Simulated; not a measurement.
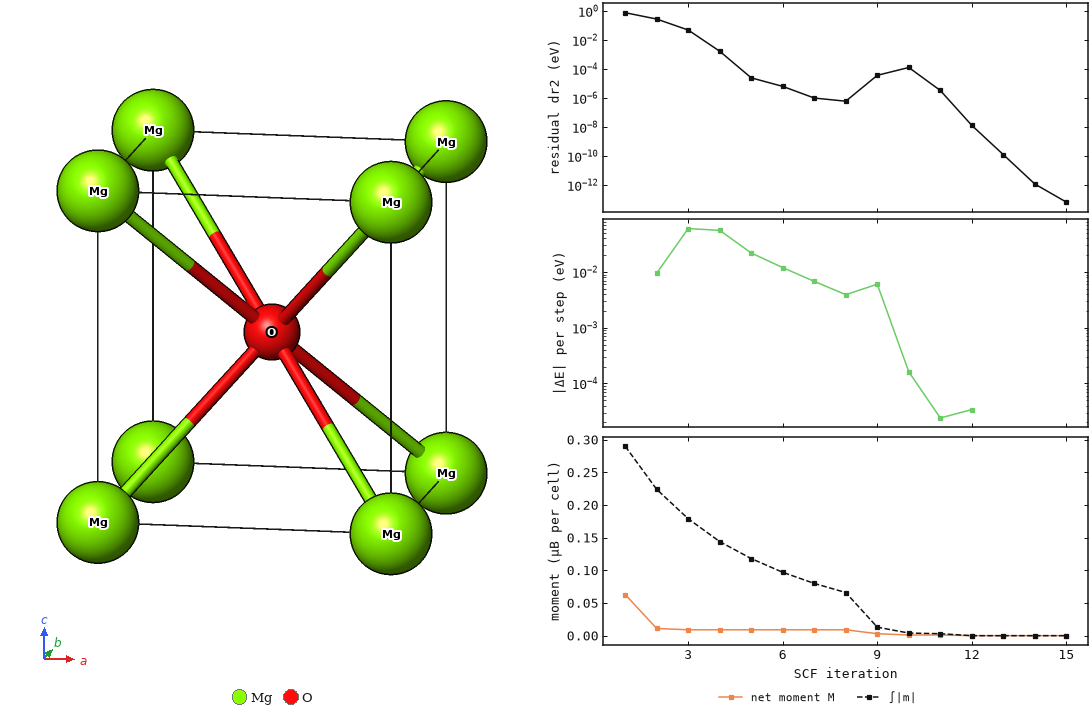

Beside the plot: the structure in its conventional cell.

Plot: SCF iterations of a calculation: density residual dr2, step-to-step change of the Harris–Foulkes energy, magnetic moments. MgO (P4/mmm, 2 atoms in the cell); DFT PBE, scalar-relativistic, plane waves, PAW; cutoff 420 eV, 6×6×6 k-mesh, Gaussian smearing of 0.1 eV, collinear spins. Energy differences below 3 × 10⁻⁶ eV aren't drawn. dr2 is the charge part; the magnetisation has a residual of its own.

The run converged; it took 15 iterations. The residual falls unevenly and jumps up by a factor of two or more twice on the way down, most sharply at step 9 (by a factor of about 60). The program keeps the magnetisation out of the quasi-Newton mixer until iteration 7 and then restarts the mixer with it. The program put off closing at iteration 12, as the moment had not settled. The residual starts near 0.8 and ends near 7 × 10⁻¹⁴ eV. The net moment goes from 0.06 to 0.00 μB per cell. ∫|m| ends at 0.0 μB, so the magnetism dies out.

Run time: the PBE single point behind this (2 atoms in its input) needed 3.2 s on one thread of Arm Neoverse V1, with a peak memory of 0.26 GiB. Command: `dft run input.yaml --threads 1 --pin off --max-ram 2048MiB --backend cpu --events-out ev --progress --plain --runs-dir out`. The host was shared with other jobs. The program was a development build.
